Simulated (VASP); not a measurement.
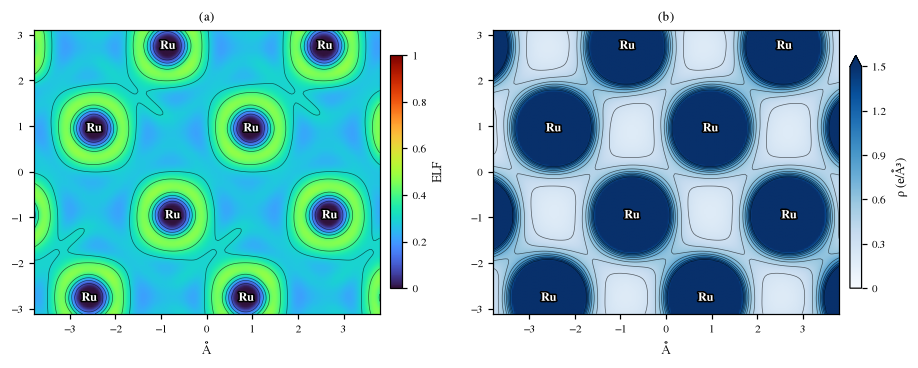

Figure. Ru. (a) electron localisation function; (b) valence charge density (pseudo) on the (011̄) plane of the conventional cell.

Space group P3₁21; a generated structure, not necessarily the stable one.

Level of theory: Kohn-Sham DFT of a periodic cell, PBE, VASP PAW PBE potentials, recommended in VASP 6.6.1.

In a PAW calculation such maps are meaningful between the atoms, not at the nuclei.

### Interpret the plot.

- Atoms in the plane: Ru.
- Ru–Ru (2.42 Å): the density is about 0.61 e/Å³ at the midpoint; the ELF is about 0.30 at the midpoint: no localised pair shows between them.
- Ru–Ru (2.57 Å): the density is about 0.45 e/Å³ at the midpoint; the ELF is about 0.25 at the midpoint; no localised pair shows between them.
- Between the atoms the lowest density in this plane is 0.18 e/Å³.
- The features right at Ru lie inside the PAW spheres, where the map follows smoothed inner orbitals and isn't to be read closely.

The PBE single point behind this (3 atoms in its input) needed 22 s (wall time) on one MPI rank of AMD EPYC 9R45 (Zen 5). The command was `mpirun -np 1 vasp_std > vasp.out`. The host was shared with other jobs.
